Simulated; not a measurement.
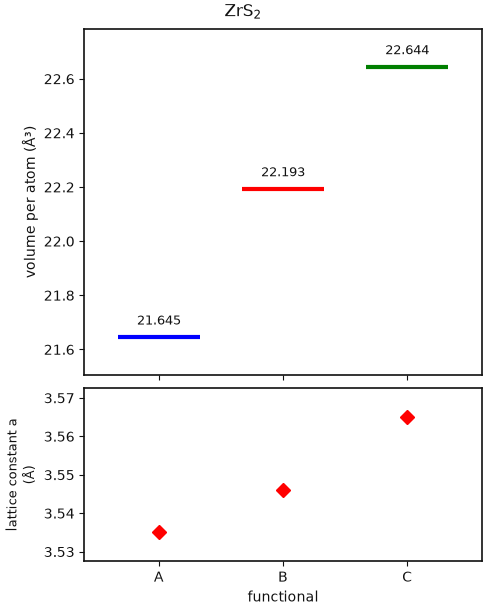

The plot gives the computed volume per atom by functional, with the lattice constant a below, for ZrS₂. The labels are replaced by letters. In alphabetical order the cases are: PBE-D3(BJ); PBE-D4; r2SCAN+rVV10.

How it was computed, with an electronic-structure code: relaxed lattice of one prototype by several density functionals, zero stress, symmetry kept, spin-unpolarised plane waves.

- prototype: 3R (MoS2) bulk
- atoms in cell: 3
- periodic directions: 3

Which letter stands for which functional?

Answer. A: PBE-D3(BJ) (21.6 Å³); B: PBE-D4 (22.2 Å³); C: r2SCAN+rVV10 (22.6 Å³).

Time and hardware: 3 timed runs behind this (inputs of 3 atoms) took 44 s to 2.6 min of wall time each, on 2 threads (processor not recorded). The program was a development build.
